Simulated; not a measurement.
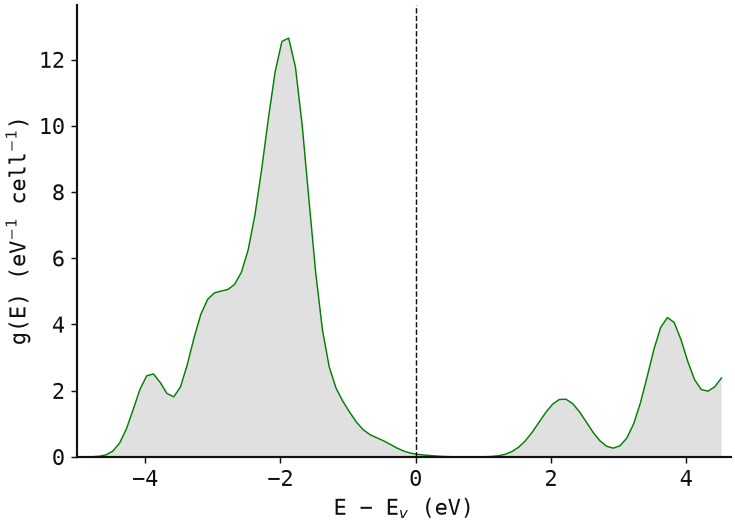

Density of states of cubic perovskite-type CsPbBr₃, space group Pm-3m (No. 221), 5 atoms in the cell, relaxed with r2SCAN (cubic a = 5.943 Å). PBE, built-in PAW set, no spin polarisation, no spin-orbit coupling, 4×4×4 k mesh, 420 eV cutoff. Energies are counted from the top of the valence band. The DOS curve is built from the levels of the k mesh with Gaussians 0.55 eV wide, which also blur the band edges; ripples of that width can come from the mesh.

There is a gap; over the k points computed it is 1.67 eV (direct to within 0.02 eV). Within the window shown, the tallest peak of the filled states lies 1.9 eV under the valence-band top, at about 13 states per eV and cell.

Spin-orbit coupling is left out, which matters for Pb and Br. CsPbBr3 is cubic only at high temperature; at room temperature it is distorted.

The PBE band structure behind this (5 atoms in its input) needed 3 s of wall time on 4 threads of Arm Neoverse V2. The host was shared with other jobs. The program was a development build.
